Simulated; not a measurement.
SrTe (space group Pm-3m, No. 221). Coordinates: the input geometry of an electronic-structure calculation (not necessarily at equilibrium); the starting structure was generated, so it need not be a known form of this composition.

```
Sr Te
1.0
     4.07897    0.00000    0.00000
     0.00000    4.07897    0.00000
     0.00000    0.00000    4.07897
Sr Te
1 1
Cartesian
  0.0000 0.0000 0.0000
  2.0395 2.0395 2.0395
```

Bonds are taken as Sr–Te below 4 Å; no other contact counts. Simplification: prune 0- and 1-connected atoms, fold 2-connected ones into links.

What net does this leave?

The result is a uninodal 8-connected, three-periodic net: Sr and Te are 8-connected nodes. It is the bcu net, known from CsCl and the body-centred cubic metals. It is a single net, without interpenetration.

```tsv
node	links	point symbol	coordination sequence
Sr and Te	8	4²⁴·6⁴	8 26 56 98 152 218 296 386
```

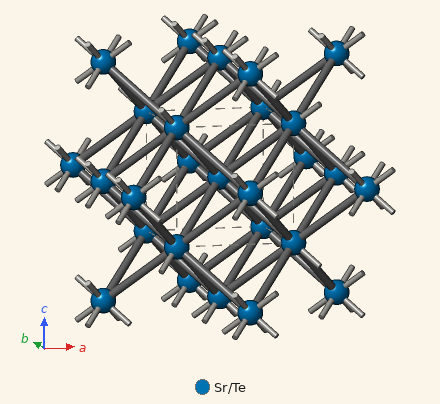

Nodes are coloured by topological kind. Short stubs are edges that leave the cut-out.

The HSE06 single point behind this (2 atoms in its input) took 13 s (wall time) on 4 threads of Arm Neoverse N1, with a peak memory of 0.9 GiB. The host was shared with other jobs. The program was a development build.
